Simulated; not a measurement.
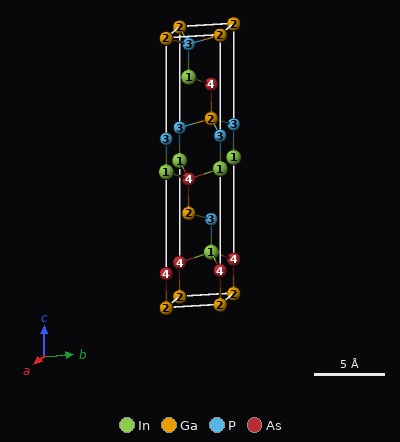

*The structure as given in the input (ball-and-stick view of the cell 3 times as large as that of the calculation, set on its symmetry axes, seen slightly off an axis; atoms are numbered from 1 in the order of the input). An atom can appear more than once, as a periodic image.*

Near neighbours in the periodic cell (some may lie outside the picture): In has 3 As at 2.50 Å and 1 P at 2.44 Å; Ga has 1 As at 2.53 Å and 3 P at 2.47 Å; P has 3 Ga at 2.47 Å and 1 In at 2.44 Å; As has 1 Ga at 2.53 Å and 3 In at 2.50 Å.

# InGaAsP: single-point calculation

The run: single-point calculation of InGaAsP (4 atoms in the cell). Method and program: DFT PBEsol, scalar-relativistic, plane waves, PAW, no spin polarisation.

Figures and captions count atoms from 1; the log counts them from 0 in places.

## Output
```
basis.fft_grid_basis auto: the FFT boxes are laid along the combinations [[1, 0, -1], [0, 1, -1], [0, 0, 1]] of the cell's own vectors, 4.059, 4.059 and 7.029 Å long. The dense box has 30×30×48 points. Along the cell's own vectors, as sized, it would have 48×48×48, 2.56 times as many. Of the 6 symmetry operations that the crystal satisfies within crystal.symmetry.tolerance (time reversal apart; of a slab, those that keep its plane) the dense box along the cell's own vectors carries 6, and the one as laid loses 4 of those. basis.fft_grid_basis: typed keeps the cell's own vectors: state it where this run's energies or levels are differenced outside the engine with another run's, or held beside a run that keeps those vectors.
Engine: dft, x86_64-unknown-linux-gnu
Pseudopotentials: kind: paw
Pseudopotential: In, paw, valence charge 13, recommended cutoff 420 eV (normal), In.paw
Pseudopotential: Ga, paw, valence charge 13, recommended cutoff 420 eV (normal), Ga.paw
Pseudopotential: P, paw, valence charge 5, recommended cutoff 420 eV (normal), P.paw
Pseudopotential: As, paw, valence charge 15, recommended cutoff 420 eV (normal), As.paw
Functional definition: PBEsol
  exchange = pbesol_x
  correlation = pbesol_c
Crystal: 4 atoms, lattice volume = 94.532 Å³
Basis set: ecut = 420 eV, 1853 PW (Γ), FFT grids on a1−a3, a2−a3, a3, exchange–correlation on 60×60×96 points (8 copies of the dense FFT grid, shifted against one another)
Bands: 28, of which v1, the nominal top of the filled ones, is band 23 counted from 1 (22 counted from 0)
Symmetry: 6 space group operations
Space group: R3m (ITA 160), of the structure as read, at distance tolerance 4.6e-5 Å
k-points: 32 of 216 (time reversal used)
Non-local potential: In, projectors of the file, l = 0: 2, l = 1: 2, l = 2: 2, l = 3: 2
Non-local potential: Ga, projectors of the file, l = 0: 2, l = 1: 2, l = 2: 3, l = 3: 1
Non-local potential: P, projectors of the file, l = 0: 2, l = 1: 2, l = 2: 2
Non-local potential: As, projectors of the file, l = 0: 2, l = 1: 2, l = 2: 3, l = 3: 1
PAW form: soft (Blöchl's): semilocal exchange-correlation on the pseudo side does not see the compensation charge
PAW frozen core: In, regenerated for the run's functional, and the local potential with it (the file was generated under x = pbe(κ = 0.804, μ = 0.2195149727645171), c = pbe(β = 0.06672455060314922))
PAW frozen core: Ga, regenerated for the run's functional, and the local potential with it (the file was generated under x = pbe(κ = 0.804, μ = 0.2195149727645171), c = pbe(β = 0.06672455060314922))
PAW frozen core: P, regenerated for the run's functional, and the local potential with it (the file was generated under x = pbe(κ = 0.804, μ = 0.2195149727645171), c = pbe(β = 0.06672455060314922))
PAW frozen core: As, regenerated for the run's functional, and the local potential with it (the file was generated under x = pbe(κ = 0.804, μ = 0.2195149727645171), c = pbe(β = 0.06672455060314922))
PAW one-centre angular grid: In, 590 points (default); XC on 64 Gauss nodes
PAW one-centre angular grid: Ga, 590 points (default); XC on 64 Gauss nodes
PAW one-centre angular grid: P, 110 points (default); XC on 64 Gauss nodes
PAW one-centre angular grid: As, 590 points (default); XC on 64 Gauss nodes
Initial density: superposition of atomic densities (neutral atoms: chi_scale 0, normalization atom), corrected by the library's trained network
Initial wavefunctions: pseudopotential atomic-orbital guess
Functional: x = pbesol(κ = 0.804, μ = 0.12345679012345678), c = pbesol(β = 0.046)
SCF iter   1: F=—  HF=-14822.392488 eV  |F-HF|=—  |Δ(HF+E_count)|=         —  Δρ=4.42e-3  dr2=3.21e-2  ethr=1.77e-3  ⟨swp⟩=6.4  Hψ=4225  notcnv=0
preconditioner: auto → Resta (q_TF=auto, 2.420 Å⁻¹)  ε∞=3.7  [insulator: Δε(μ)=0.177 eV  Ē_g=13.896 eV  σ=0.100 eV  W_gap=0.78  n_scr=28 (ndim 8)  ℏωp=22.9 eV  f_vac=0.048  D(μ)=0.07/eV (n_scr^D=0)  ε∞_Penn≈3.7]
SCF iter   2: F=—  HF=-14822.381886 eV  |F-HF|=—  |Δ(HF+E_count)|=   1.06e-2  Δρ=1.85e-3  dr2=5.56e-3  ethr=6.99e-5  ⟨swp⟩=2.0  Hψ=1292  notcnv=0  defer=1
SCF iter   3: F=—  HF=-14822.380655 eV  |F-HF|=—  |Δ(HF+E_count)|=   1.23e-3  Δρ=5.45e-4  dr2=4.46e-4  ethr=1.21e-5  ⟨swp⟩=2.1  Hψ=1441  notcnv=0  defer=1
SCF iter   4: F=—  HF=-14822.380712 eV  |F-HF|=—  |Δ(HF+E_count)|=   5.77e-5  Δρ=3.23e-4  dr2=1.18e-4  ethr=9.69e-7  ⟨swp⟩=2.0  Hψ=1449  notcnv=0  defer=1
SCF iter   5: F=—  HF=-14822.380673 eV  |F-HF|=—  |Δ(HF+E_count)|=   3.92e-5  Δρ=1.02e-4  dr2=1.31e-5  ethr=2.56e-7  ⟨swp⟩=2.0  Hψ=1441  notcnv=0  defer=1
SCF iter   6: F=—  HF=-14822.380690 eV  |F-HF|=—  |Δ(HF+E_count)|=   1.67e-5  Δρ=2.58e-5  dr2=6.33e-7  ethr=2.84e-8  ⟨swp⟩=2.0  Hψ=1138  notcnv=0  defer=1
SCF iter   7: F=-14822.380691 eV  HF=-14822.380691 eV  |F-HF|=3.61e-8  |Δ(HF+E_count)|=   7.83e-7  Δρ=8.52e-6  dr2=7.95e-8  ethr=2.17e-10  ⟨swp⟩=10.3  Hψ=4588  notcnv=0
SCF 1 converged in 7 iterations: F = -14822.380691 eV  dr2 = 7.95e-8
  greatest PAW one-centre occupation: 0.999 electrons in one spin orbital (limit 2), on the As atom at site 3 (counted from 0), in its partial waves of l = 2
```

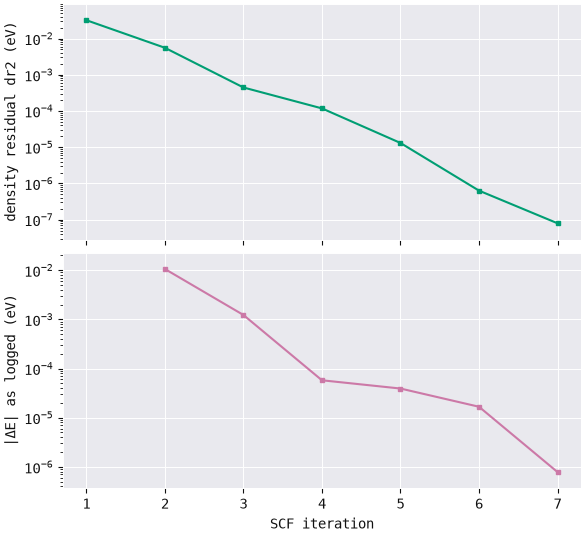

*Convergence of the self-consistent field: density residual dr2 and size of the energy change against the SCF iteration.*

The residual falls at every step.

```
SCF converged after 7 iterations
Free energy (F): -14822.380691 eV
Harris-Foulkes:  -14822.380691 eV  (|F-HF|=3.61e-8)
Internal energy: -14822.380198 eV  (E = F + TS)
E sigma→0 (E₀):  -14822.380444 eV
Entropy (-TS):   -0.000493 eV (-0.123 meV/atom)
Fermi energy:    7.827064 eV
--- Per-component energies (eV) ---
  E_band       = -369.646587
  E_kinetic    = 534.257828
  E_local      = -5654.272361  (includes V_loc(G=0)·N_el)
  E_nonlocal   = 160.644792
  E_hartree    = 2690.600628
  E_xc         = -421.844905
  E_vxc        = -298.246378  (∫ρ·V_xc dr)
  E_paw        = -8382.207306  (= ΣΔE_a)
  E_vpaw       = -493.220423  (= ΣTr[D̂ρ^β])
  E_aug_tail   = -0.000078  (compensation charges beyond the density's cutoff)
  E_ewald      = -3751.670201
  E_core_change = 2.111405  (= ΣΔE_core)
  E_smearing   = -0.000493  (= −TS)
  E_closure    = -0.000000  (closes the sum)
  Σ components = -14822.380691   (vs F -14822.380691, Δ=0.00e0)
--- Forces (eV/Å), atoms counted from 1 ---
  atom   1  In    -0.00000000     0.00000000     0.12771098
  atom   2  Ga    -0.00000000    -0.00000000    -0.17320310
  atom   3  P     -0.00000000    -0.00000000    -1.35958399
  atom   4  As     0.00000000     0.00000000     1.40506514
  max |Σ_I F_I| component: 1.10e-5 eV/Å
--- Stress (GPa, compression-positive) ---
        2.196213       0.000000       0.000000
        0.000000       2.196213       0.000000
        0.000000       0.000000       2.389755
  P = ⅓ Tr σ = 2.2607 GPa (22.607 kbar)
--- Band table (eV; the first three rows and the last of 32) ---
  k-point 0: bands = ["-27.2949", "-27.2925", "-27.2925", "-27.2792", "-27.2792", "-7.1886", "-7.1454", "-7.1454", "-7.0922", "-7.0922", "-6.8759", "-6.7330", "-6.7330", "-6.5680", "-6.5680", "-4.6757", "-2.8012", "1.2987", "6.3663", "6.3663", "7.5936", "7.7397", "7.7397", "7.8768", "9.0203", "11.2449", "11.2449", "11.4421"]
  k-point 1: bands = ["-27.2948", "-27.2926", "-27.2924", "-27.2792", "-27.2790", "-7.1896", "-7.1515", "-7.1397", "-7.0948", "-7.0909", "-6.8782", "-6.7539", "-6.7141", "-6.5790", "-6.5664", "-4.3653", "-2.6160", "1.4653", "4.7877", "5.5879", "6.0572", "7.0761", "7.1303", "9.3731", "10.3218", "10.9894", "11.8746", "12.0707"]
  k-point 2: bands = ["-27.2946", "-27.2928", "-27.2923", "-27.2792", "-27.2786", "-7.1985", "-7.1579", "-7.1299", "-7.0994", "-7.0866", "-6.9159", "-6.7539", "-6.6822", "-6.5982", "-6.5565", "-3.5368", "-2.2585", "1.5147", "3.1935", "3.8452", "5.5871", "5.8690", "6.2628", "9.5713", "10.4636", "11.2413", "12.9948", "13.1024"]
  k-point 31: bands = ["-27.2949", "-27.2925", "-27.2925", "-27.2792", "-27.2792", "-7.1822", "-7.1445", "-7.1445", "-7.0915", "-7.0915", "-6.8901", "-6.7345", "-6.7345", "-6.5684", "-6.5684", "-4.1804", "-3.6895", "3.5580", "3.9369", "6.5546", "6.5546", "7.3582", "7.3582", "8.6042", "9.6824", "11.7323", "11.7323", "12.6155"]
```

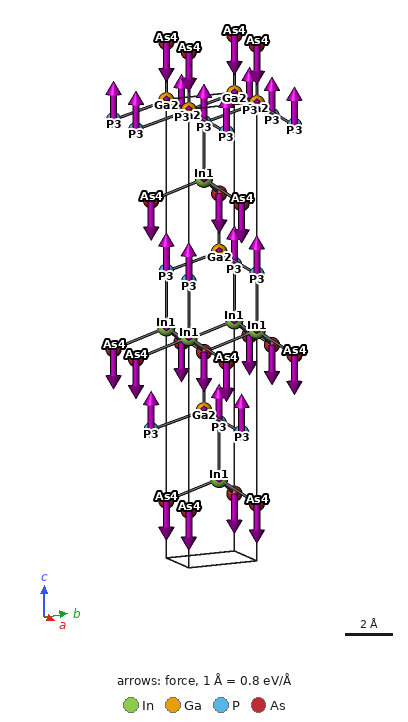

*Forces on the atoms as pink arrows (ball-and-stick view of the cell 3 times as large as that of the calculation, set on its symmetry axes, seen slightly off an axis; bonded neighbours outside the cell are drawn too; atoms are numbered from 1 in the order of the input).*

The largest act on As4 (1.41 eV/Å); P3 (1.36 eV/Å). The geometry is not a stationary point of this energy.

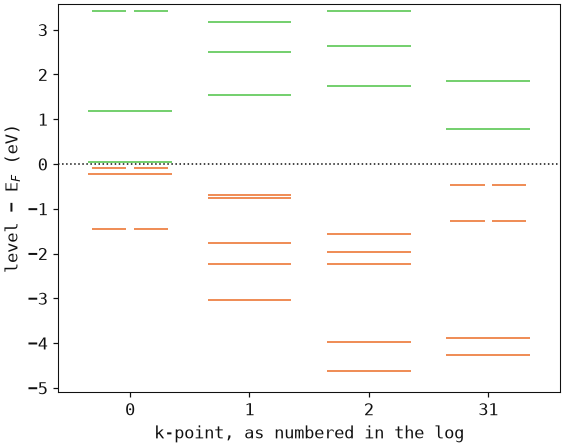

*Kohn–Sham levels near the Fermi level (dotted) at the few k-points that the log prints; levels within 0.02 eV of each other stand side by side.*

Among these points the highest filled and lowest empty levels are 0.14 eV apart, which is the gap on the mesh.

The run was set up as follows.

## The input
```yaml
crystal:
  lattice:
    - [2.0292762768, 1.1716032047, 6.6268082153]
    - [-2.0292762768, 1.1716032047, 6.6268082153]
    - [0.0, -2.3432064093, 6.6268082153]
  atoms:
    - { symbol: In, position: [0.49750896, 0.49750896, 0.49750896] }
    - { symbol: Ga, position: [0.0024443, 0.0024443, 0.0024443] }
    - { symbol: P, position: [0.37498022, 0.37498022, 0.37498022] }
    - { symbol: As, position: [0.87506653, 0.87506653, 0.87506653] }
basis:
  ecutwfc: 420
kpoints:
  mp_grid: { grid: [6, 6, 6] }
hamiltonian:
  xc: pbesol
scf:
  occupations: { method: gaussian, width: 0.1 }
output:
  forces: true
  stress: true
  eigenvalues: true
```

Command:
```bash
dft run input.yaml --threads 2 --pin off --max-ram 6144MiB --backend cpu --events-out ev --progress --plain --runs-dir out
```

## Results in brief

```csv
quantity,value
outcome,converged
space group (tolerance 0.01 Å),R3m (160)
electrons treated,46
free energy,−14822.3807 eV
Fermi energy,7.827 eV
gap on the k-point mesh,0.14 eV
pressure,2.26 GPa
largest force (length of the vector),1.405 eV/Å
hardware,"2 threads of Intel Xeon @ 2.50GHz (Skylake/Cascade Lake), 32 GiB of memory available, shared host"
wall time,4.7 s (CPU time 9 s)
peak memory,0.43 GiB
```
